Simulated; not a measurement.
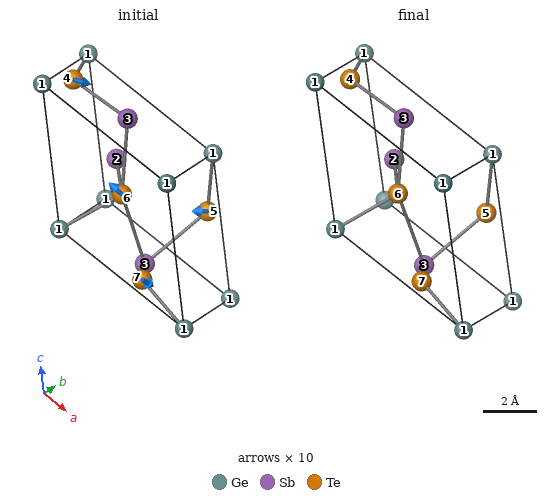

The structure of a crystal of GeSb₂Te₄ (built on the CdGa2S4-82 type type) before (left) and after (right) a relaxation, at one scale. The blue arrows give the displacements (the part carried along by the change of the cell is left out), magnified 10 times.

A ball-and-stick model of the cell of the calculation, seen slightly off an axis.

These are results of DFT, r2SCAN+rVV10, plane waves, PAW, not measurements.

The input:
```yaml
crystal:
  lattice:
    - [-3.623631534, 3.623631534, 3.9537800114]
    - [3.623631534, -3.623631534, 3.9537800114]
    - [3.623631534, 3.623631534, -3.9537800114]
  atoms:
    - { symbol: Ge, position: [0.0, 0.0, 0.0] }
    - { symbol: Sb, position: [0.25, 0.75, 0.5] }
    - { symbol: Sb, position: [0.5, 0.5, 0.0] }
    - { symbol: Te, position: [0.0281563451, 0.5689605456, -0.0689052357] }
    - { symbol: Te, position: [0.9029384192, 0.9718436549, 0.5408042004] }
    - { symbol: Te, position: [0.4310394544, 0.3621342188, 0.4591957996] }
    - { symbol: Te, position: [0.6378657812, 0.0970615808, 1.0689052357] }
kpoints:
  mp_grid: { grid: [4, 4, 4] }
hamiltonian:
  xc: r2scan
  dispersion: rvv10
scf:
  occupations: { method: fermi_dirac, width: 0.03 }
relax:
  f_tol: 0.01
  cell: {}
  max_steps: 120
```

Run as
```bash
dft run input.yaml --threads 4 --pin off --max-ram 4608MiB --backend cpu --events-out ev --progress --plain --runs-dir out
```

### What changed between the two?

After 5 accepted moves (6 points after the start) the energy has fallen by 47.5 meV per cell of the calculation. The largest force component goes from 0.087 to 0.0028 eV/Å. Pressure: 1.23 GPa at the start and 0.00 GPa at the end. At 1 point the geometry stayed and the basis and grid were re-selected for the new cell (energy shift of 1.3 meV per cell of the calculation at most each time). The largest moves relative to the cell, 0.073 Å, are those of Te4, Te5, Te6 and Te7. Te6 goes along [−2 −1 1]. Sb and Ge stay in place. The drawn cell changes as follows: a = b = c 6.473 → 6.579 Å (+1.7 %), α 111.9° → 112.9°, β 111.9° → 112.9°, γ 104.7° → 102.7°; the volume changes by +4.5 %. Among the contacts that change: Sb3–Te4 3.549 → 3.693 Å, Sb3–Te4 (another image) 3.090 → 3.071 Å, Sb2–Te4 2.996 → 3.010 Å, Ge1–Te4 2.721 → 2.733 Å. Among the angles between lasting bonds that change: Te4–Sb2–Te7 154.7° → 151.1°. The space group stays I-4 (No. 82).

The r2SCAN+rVV10 relaxation behind this (7 atoms in its input) took 94 s of wall time on 4 threads of Arm Neoverse V1, with a peak memory of 1.3 GiB. The host was shared with other jobs. The program was a development build.
